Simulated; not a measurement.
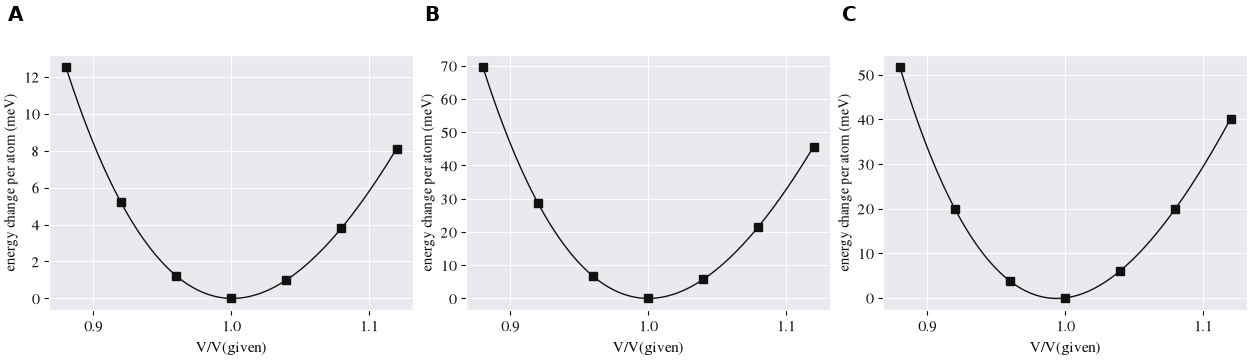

Each panel shows the energy change per atom against V/V(given) for one of these solids: As, Cmce (No. 64), 42.9 Å³/atom; Rb, P6_3/mmc (No. 194), 95.7 Å³/atom; Si, P6/mmm (No. 191), 16.6 Å³/atom.

Calculation: plane-wave DFT, scalar-relativistic PAW made under PBE with cores redone for the functional, no dispersion; the given relaxed cell is scaled uniformly, energy at zero smearing counts from the unscaled cell, pressure at the given Fermi-Dirac smearing is positive in compression. Level: BLYP, no spin polarisation.

Match the panels to the solids.

A is Rb (energy change per atom from 0.00 meV to 12.53 meV, V0 95.75 Å³/atom, B0 2.32 GPa); B is As (energy change per atom from 0.00 meV to 69.64 meV, V0 42.89 Å³/atom, B0 28.9 GPa); C is Si (energy change per atom from 0.00 meV to 51.74 meV, V0 16.55 Å³/atom, B0 60.8 GPa).

For As, limits of the calculation: bonds stretch with the cell, so the curve is stiffer than the relaxed crystal; no dispersion: the cell expands far past the measured one.

Timing: 21 timed runs behind this (BLYP equation of state; inputs of 2 to 4 atoms) took 1.4 to 46 s of wall time each (median 2.3 s), on 2 threads of Arm Neoverse N1 or Arm Neoverse V2 (where recorded). Some hosts were shared, and the program was a development build.
